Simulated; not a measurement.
Here is a crystal structure:

```
CELL_PARAMETERS angstrom
5.31900 0.00000 0.00000
0.00000 5.31900 0.00000
0.00000 0.00000 5.31900
ATOMIC_POSITIONS crystal
Nb 0.25000 0.00000 0.50000
Nb 0.50000 0.75000 0.00000
Nb 0.75000 0.00000 0.50000
Nb 0.50000 0.25000 0.00000
Nb 0.00000 0.50000 0.75000
Nb 0.00000 0.50000 0.25000
Pb 0.00000 0.00000 0.00000
Pb 0.50000 0.50000 0.50000
```

Question: Characterise the structure given above.

Answer: The stoichiometry is Nb₃Pb. Its lattice is primitive cubic, its space group Pm-3n (No. 223). It belongs to the family called Cr₃Si (A15) type. In the cell are 6 Nb, 2 Pb, which makes 2 formula units. Each Nb has four Pb and two Nb (2.97 Å to Pb, 2.66 Å to Nb). The neighbours of Pb are twelve Nb at 2.97 Å. Not all metal-metal contacts are counted. The bonds build a three-dimensional framework.

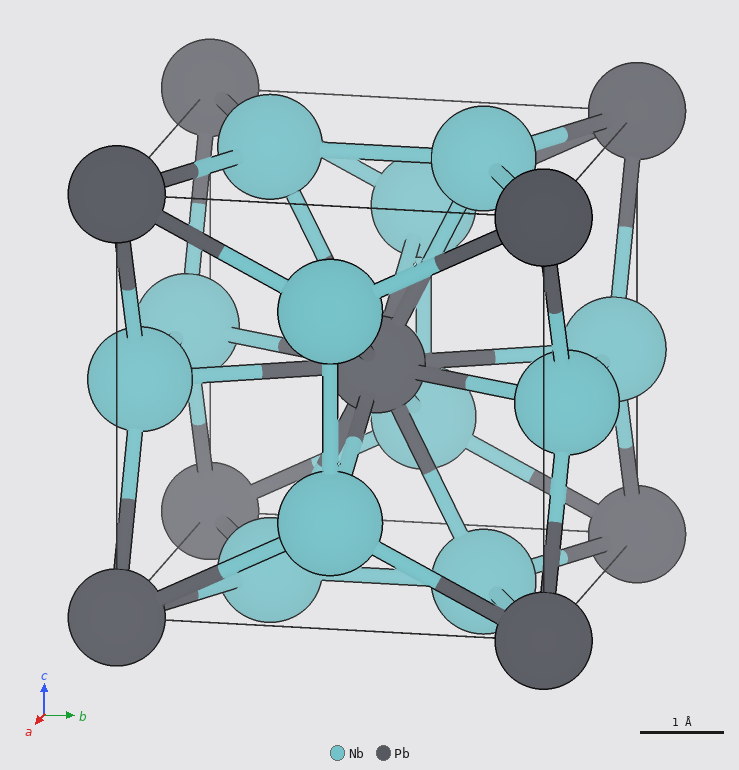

Drawn in the ball-and-stick manner and seen slightly off an axis. The wireframe shows the conventional unit cell. Colours: niobium teal, lead dark grey.

The structure was taken from a structure as deposited in the Crystallography Open Database. Earlier steps of the study may have refined or changed the cell and positions. It was the input of a calculation with the program.

At this level of theory the cell isn't at rest (compressed, at 4 GPa), so its distances can differ from those at equilibrium, the more so the softer the solid.

Cost: the run behind this (8 atoms in its input) took 2.3 min (wall time) on one thread of Arm Neoverse V2, with a peak memory of 1.2 GiB. Command: `dft run input.yaml --threads 1 --pin off --max-ram 3072MiB --backend cpu --events-out ev --progress --plain --runs-dir out`. The host was shared, so the time is rough. The program was a development build.
